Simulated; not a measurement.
**SnGeTe2: density, localisation and related maps**

Input file:

```
crystal:
  lattice:
    - [4.3967367179, 0.0, 0.0]
    - [0.0, 4.3967367179, 0.0]
    - [0.0, 0.0, 6.2330565822]
  atoms:
    - { symbol: Ge, position: [0.0, 0.0, 0.0] }
    - { symbol: Te, position: [0.0, 0.0, 0.5] }
    - { symbol: Sn, position: [0.5, 0.5, 0.5] }
    - { symbol: Te, position: [0.5, 0.5, 0.0] }
kpoints:
  mp_grid: { grid: [6, 6, 4] }
hamiltonian:
  xc: r2scan
scf:
  occupations: { method: fermi_dirac, width: 0.02 }
relax:
  f_tol: 0.005
  cell: {}
output:
  write_density: true
  write_potential: true
  elf: true
  volumetric_format: npy
```

Command:

```sh
dft run input.yaml --threads 2 --pin off --max-ram 2211MiB --backend cpu --events-out ev --progress --plain --runs-dir out
```

Below, planes, directions and counts refer to the conventional cell (a = 4.37 Å, b = 4.37 Å, c = 6.19 Å, α = 90.00°, β = 90.00°, γ = 90.00°).

The fields are those of the run's last geometry, not of the input's.

Space group P4/mmm; started from the ordered alloy on rocksalt lattice prototype, which need not be the ambient phase.

Theory: DFT, r2SCAN, plane waves, PAW.

Core electrons are frozen (PAW), and the valence fields are smoothed inside the atomic spheres.

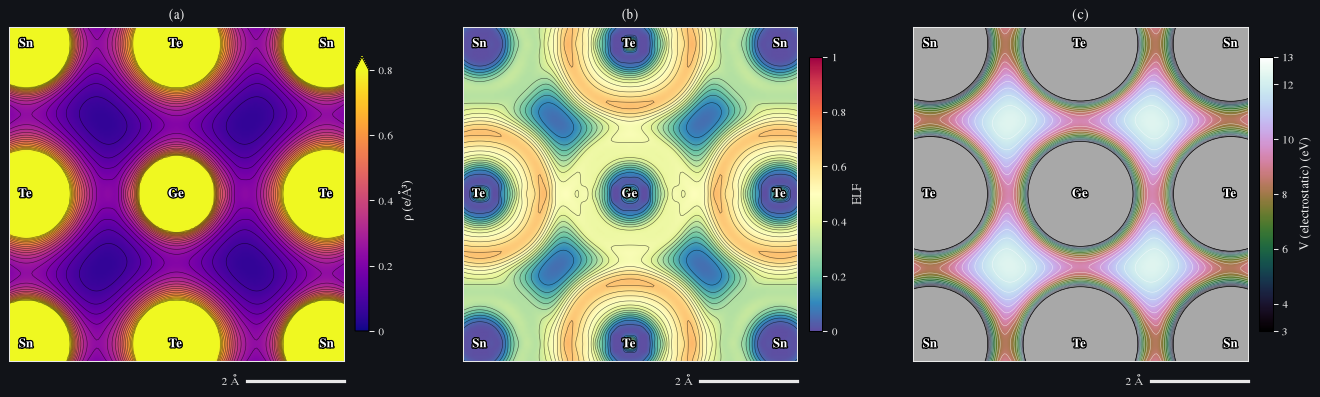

Figure 1. (a) valence charge density (pseudo); (b) electron localisation function; (c) electrostatic potential (local pseudopotential plus Hartree) felt by an electron on the (110) plane of the conventional cell. Grey discs cover the atomic cores in the potential map.

What do the fields say about this system?

Answer.
- The section cuts through Ge, Te and Sn sites.
- Ge–Te (3.09 Å): the density is about 0.23 e/Å³ at the midpoint; the ELF peaks at about 0.65 in the valence shell of Te, 1.3 Å from its nucleus, and is about 0.55 at the midpoint.
- Sn–Te (3.09 Å): the density is about 0.25 e/Å³ at the midpoint; the ELF peaks at about 0.65 in the valence shell of Te, 1.3 Å from its nucleus, and is about 0.50 at the midpoint.
- Between the atoms the lowest density in this plane is 0.05 e/Å³.
- Outside the cores the potential energy rises away from the atoms and is highest about 2.1 Å from the nearest atoms; its zero is arbitrary.

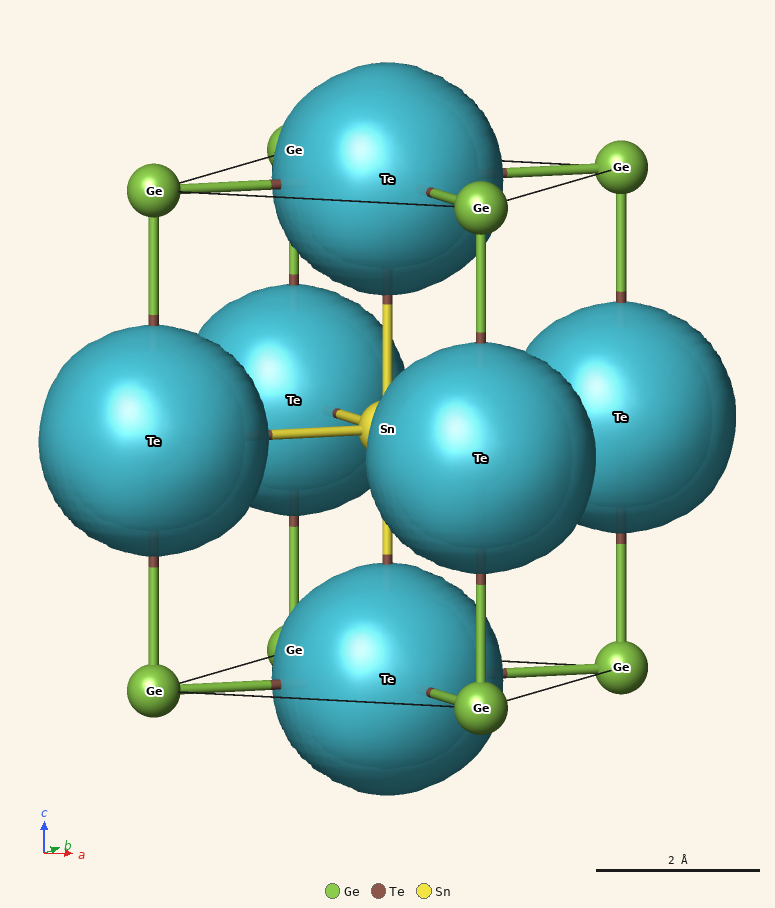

Figure 2. Isosurface of the ELF at 0.6 (cyan), seen slightly off an axis. Only the valence region is drawn (cores and ρ < 0.01 e/Å³ removed). Sticks mark near contacts.

Where are the electrons localised?

Answer. The surface consists of two regions wrapped around Te (the valence shell of each), counted in one cell of 4 atoms. Any copies at cell faces, edges or corners count once.

Run time: the r2SCAN relaxation behind this (4 atoms in its input) took 45 s on 2 threads (processor not recorded). The program was a development build.
